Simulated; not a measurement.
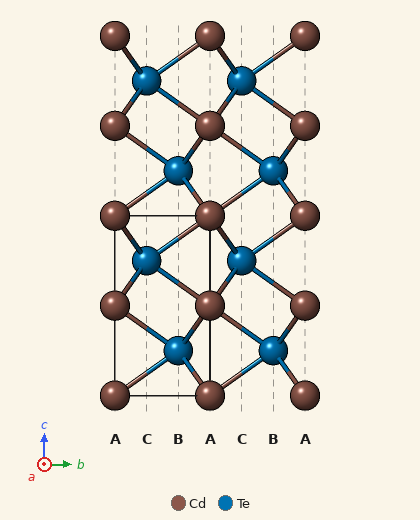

The picture looks along a close-packed row of the hexagonal mesh; c points upwards. The dashed lines mark the three columns A (0, 0), B (1/3, 2/3) and C (2/3, 1/3). The sequence starts with the first layer at or above the cell's origin.

CdTe (space group P6_3/mmc, No. 194): the input geometry of an electronic-structure calculation (not necessarily at equilibrium); the starting structure was generated, so it need not be a known form of this composition.

> List the layers of one repeat.

Cd(A) – Te(B) – Cd(A) – Te(C) (four layers in 7.07 Å).

> How are the Te layers alone stacked?

Te layers alone: BC, the hexagonal close-packed type.

> Which positions between or in the Te layers do the other atoms fill?

Cd: two octahedral sites in each hexagonal cell.

Heights of the layers:

```json
{"layer": "1", "atoms (column)": "Cd(A)", "height (Å)": "0.00", "to next (Å)": "1.77"}
{"layer": "2", "atoms (column)": "Te(B)", "height (Å)": "1.77", "to next (Å)": "1.77"}
{"layer": "3", "atoms (column)": "Cd(A)", "height (Å)": "3.54", "to next (Å)": "1.77"}
{"layer": "4", "atoms (column)": "Te(C)", "height (Å)": "5.30", "to next (Å)": "1.77"}
```

The PBE single point behind this (4 atoms in its input) took 1.5 s on 4 threads of Intel Xeon Platinum 8259CL (Skylake/Cascade Lake). Command: `dft run input.yaml --threads 4 --pin off --max-ram 3686MiB --backend cpu --events-out ev --progress --plain --runs-dir out`. The host was shared, so the time is rough. The program was a development build.
